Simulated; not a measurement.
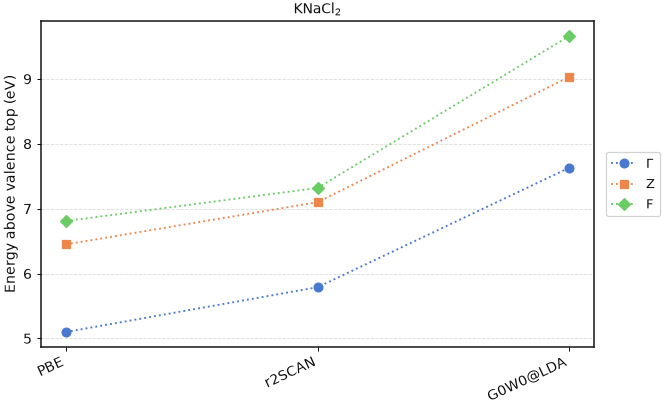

Lowest conduction level at each named k point, counted from the valence-band top at Γ, by several methods on one cell of KNaCl2 (ordered alloy on rocksalt lattice), space group R-3m (No. 166), 4 atoms in the primitive cell, relaxed with r2SCAN; a = 4.186 Å, c = 20.834 Å (hexagonal axes). All runs are without spin-orbit coupling and carry no moments. In reduced coordinates of the cell that was run, Z is (0.5, 0.5, 0.5) and F is (0.5, 0.5, 0).

```
  method  program  Γ (eV)  Z (eV)  F (eV)
     PBE  unnamed    5.10    6.45    6.81
  r2SCAN  unnamed    5.79    7.10    7.32
G0W0@LDA  unnamed    7.63    9.03    9.66
```

> Estimate the G0W0@PBE values. It was run as: PBE, built-in PAW set, 4×4×4 k mesh, 420 eV cutoff, fixed occupations, G0W0 with empty bands 314, screening cutoff 120 eV and frequency treatment contour deformation.

It starts from PBE, whose row gives 5.10 eV at Γ. G0W0@PBE gives 7.75 eV at Γ, 9.16 eV at Z and 9.79 eV at F, which is +2.65 eV from PBE at Γ.

> Does G0W0@PBE shift these levels rigidly from PBE?

The shifts are +2.65 eV at Γ, +2.71 eV at Z and +2.98 eV at F, and at points that aren't plotted +3.06 eV (L): over the named points that both runs hold, a spread of 0.41 eV on a mean of 2.85 eV, so one shift describes them only roughly.

> How do the methods rank at Γ?

From low to high: PBE 5.10, r2SCAN 5.79, G0W0@LDA 7.63, G0W0@PBE 7.75 eV.

Settings. PBE: built-in PAW set, 8×8×8 k mesh, 420 eV cutoff, Fermi-Dirac smearing of 0.02 eV. r2SCAN: built-in PAW set, 8×8×8 k mesh, 500 eV cutoff, fixed occupations. G0W0@LDA: LDA, built-in PAW set, 4×4×4 k mesh, 420 eV cutoff, fixed occupations, G0W0 with empty bands 396, screening cutoff 140 eV and frequency treatment contour deformation.

These are four of the 6 methods that were run on this cell. The cell was built by a generator and needn't be a form met in nature. LDA, GGA and most meta-GGA functionals understate gaps. r2SCAN and G0W0@LDA: the PAW data sets were made with another functional. G0W0@LDA and G0W0@PBE: the k mesh is coarse, so the values aren't converged. In reduced coordinates of the cell that was run, L is (0.5, 0, 0). The GW runs differ in bands or cutoffs. The GW values are at finite bands, cutoffs and mesh, short of the basis limit.

Run times: 4 timed runs behind this (inputs of 4 atoms) took 28 s to 7.3 min of wall time each, on 2 threads of Arm Neoverse V1 (where recorded). Among them: PBE band structure, 28 s; r2SCAN single point, 53 s. Launch command of the longest: `dft run input.yaml --threads 2 --pin off --max-ram 3686MiB --backend cpu --events-out ev --progress --plain --runs-dir out`. Each time covers all that its run computed. Some hosts were shared, and the program was a development build.
